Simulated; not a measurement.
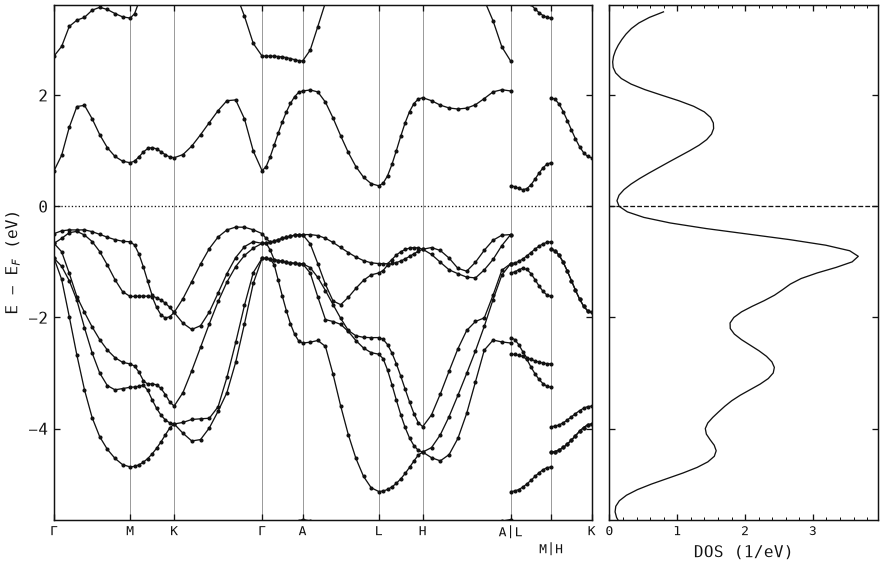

Band structure and density of states. Energies are counted from the Fermi level. The DOS curve is built from the levels of the k mesh with Gaussians 0.55 eV wide, which also blur the band edges; ripples of that width can come from the mesh.

**What lattice type does the k path imply?**

A hexagonal (primitive) lattice: the path Γ–M–K–Γ–A–L–H–A|L–M|H–K runs through the special points of its Brillouin zone.

Structure: CdI2-type SnSe$_{2}$, space group P-3m1 (No. 164), 3 atoms in the cell, relaxed with r2SCAN+rVV10; a = 3.825 Å, c = 6.227 Å (hexagonal axes).

Method: PBE, built-in PAW set, no spin polarisation, no spin-orbit coupling, 12×12×4 k mesh, 420 eV cutoff.

**Is there a gap? Give its size, its kind and where the band edges lie.**

A semiconductor. The gap along this path is 0.67 eV and indirect, from the valence-band top between K and Γ to the conduction-band bottom between L and M; the smallest direct gap is 1.13 eV, at Γ. At L the lowest conduction band lies only 0.07 eV higher.

**Where is the tallest peak of the filled states in the window?**

Within the window shown, the tallest peak of the filled states lies 0.5 eV under the valence-band top, at about 3.7 states per eV and cell.

**How much do the top valence band and the lowest conduction band disperse along the path?**

The top valence band spans 1.5 eV and the lowest conduction band 1.8 eV.

**What are the direct gaps at K, A and L?**

The direct gaps are 2.79 eV at K, 2.58 eV at A and 1.40 eV at L.

Spin-orbit coupling is left out, which matters for Sn and Se. LDA, GGA and most meta-GGA functionals understate gaps.

Run time: the PBE band structure behind this (3 atoms in its input) needed 5.8 s (wall time) on 2 threads of Arm Neoverse V1. Command: `dft run input.yaml --threads 2 --pin off --max-ram 2211MiB --backend cpu --events-out ev --progress --plain --runs-dir out`. The host was shared with other jobs. The program was a development build.
